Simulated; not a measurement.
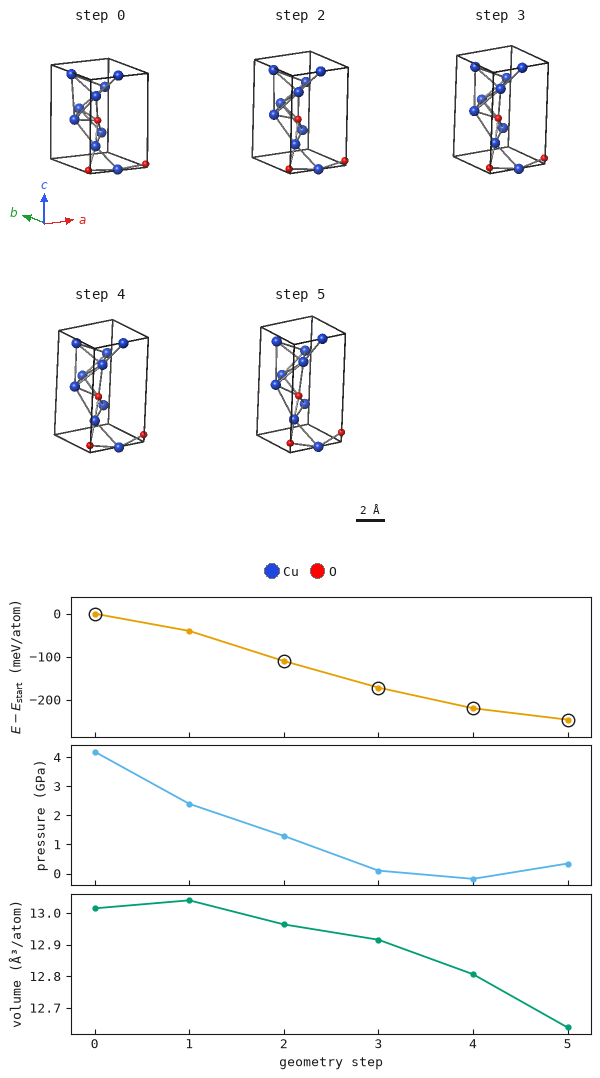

Frames of a relaxation of crystalline Cu4O (a generated structure, set up in P1) (coarse preliminary run), marked on the history of the run. A ball-and-stick model of the cell of the calculation, seen from a free direction.

Level of theory: DFT PBE, scalar-relativistic, plane waves, PAW. (plane-wave cutoff 420 eV; k-point mesh 6 × 6 × 4; occupations gaussian; smearing width 0.2 eV; no spin polarisation; cell and atoms relaxed; force threshold 0.025 eV/Å; at most 60 steps)

**What happens along the run?**

The run was cut off at its time limit before the relaxation converged, so the last structure is only a point on the way. After 5 geometry steps the energy has fallen by 246 meV per atom. The largest force component goes from 2.7 to 0.38 eV/Å. Pressure: 4.19 GPa at the start and 0.34 GPa at the end. The largest move relative to the cell is that of a Cu atom, 0.63 Å along [−3 −2 2]. By element the largest moves are Cu 0.63 Å, O 0.45 Å. Cell: a 4.357 → 4.007 Å (−8.0 %), b 4.477 → 4.120 Å (−8.0 %), c 7.148 → 8.023 Å (+12.2 %), α 90.6° → 84.1°, β 89.3° → 81.6°, γ 111.0° → 103.0°. Volume −2.9 %. Near-neighbour distances that change, for instance: Cu–Cu 3.692 → 2.435 Å, Cu–Cu 3.557 → 2.420 Å, Cu–Cu 3.649 → 2.670 Å, Cu–O 2.383 → 3.224 Å. New near contacts form: Cu–Cu (3.56 → 2.42 Å), Cu–Cu (3.65 → 2.67 Å), Cu–Cu (3.69 → 2.43 Å). Bond angles that change, for instance: Cu–O–Cu 160.6° → 121.6°, Cu–Cu–Cu 93.0° → 126.4°, Cu–O–Cu 108.8° → 140.8°. The space group stays P1 (No. 1). From step 0 to 2: a Cu atom moves most (0.27 Å), volume −0.4 %, energy −110 meV per atom. From step 2 to 3: a Cu atom moves most (0.19 Å), volume −0.4 %, energy −61.7 meV per atom. From step 3 to 4: a Cu atom moves most (0.18 Å), volume −0.8 %, energy −48.0 meV per atom. From step 4 to 5: an O atom moves most (0.17 Å), volume −1.3 %, energy −26.5 meV per atom.

Time and hardware: a run of the PBE cell relaxation behind this (10 atoms in its input) was stopped at its time limit after 8.5 min of wall time on one thread of Intel Xeon 6975P-C (Granite Rapids), with a peak memory of 0.9 GiB. Launch command: `dft run input.yaml --threads 1 --pin off --max-ram 2560MiB --backend cpu --events-out ev --progress --plain --runs-dir out`. The host was shared with other jobs. The program was a development build.
